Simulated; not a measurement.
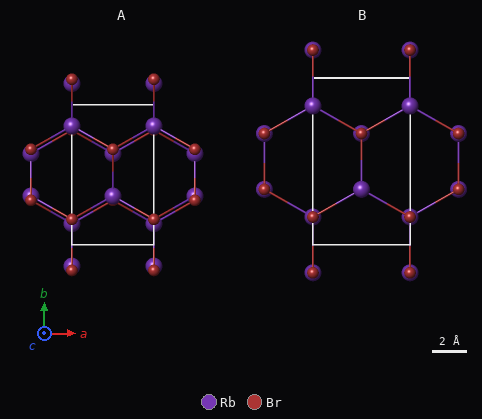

Two geometries of crystalline RbBr (built on the CdTe-36 type type), drawn at one scale. One is the start of a relaxation, the other its converged end. A ball-and-stick model of the conventional cell (2 times the calculation's cell), seen along the c axis. Lengths and directions refer to the drawn axes.

All numbers below come from DFT, PBEsol, plane waves, PAW. Set-up: plane-wave cutoff 420 eV; k-point mesh 6 × 6 × 4; occupations fermi dirac; smearing width 0.03 eV; no spin polarisation; cell and atoms relaxed; force threshold 0.01 eV/Å; at most 120 steps.

Q: Which geometry has the lower energy?

A: Structure B is the relaxed one. The largest moves relative to the cell, 0.45 Å, are those of Rb and Br atoms. Largest moves by element: Rb 0.45 Å, Br 0.45 Å. The volume changes by +20.2 %, with a 4.924 → 5.832 Å (+18.4 %), b 8.419 → 10.025 Å (+19.1 %), c 7.965 → 6.790 Å (−14.8 %). Among the contacts that change: Br–Rb 4.982 → 3.395 Å, Br–Rb 3.001 → 3.394 Å, Br–Rb 2.980 → 3.354 Å, Br–Rb 3.001 → 3.355 Å. New near contacts form: Br–Rb (4.98 → 3.40 Å). Among the angles between lasting bonds that change: Br–Rb–Br 114.4° → 90.0°, Rb–Br–Rb 111.7° → 90.0°, Br–Rb–Br 106.8° → 90.0°. The space group (tolerance 0.01 Å) goes from Cmc2_1 (No. 36) to Cmcm (No. 63). Over 11 accepted moves (14 points after the start) the energy falls by 0.961 eV per cell of the calculation. The largest force component goes from 0.13 to 0.0005 eV/Å. The pressure goes from 5.44 to 0.02 GPa. The line search rejected the trial step at point 10 of the run, counted from 0. At 2 points the geometry stayed and the basis and grid were re-selected for the new cell (energy shift of 13.9 meV per cell of the calculation at most each time).

Timing: a run of the PBEsol relaxation behind this (4 atoms in its input) took 1.9 min on 2 threads of Arm Neoverse N1, with a peak memory of 0.5 GiB. Launch command: `dft run input.yaml --threads 2 --pin off --max-ram 2211MiB --backend cpu --events-out ev --progress --plain --runs-dir out`. The host was shared, and the program was a development build.
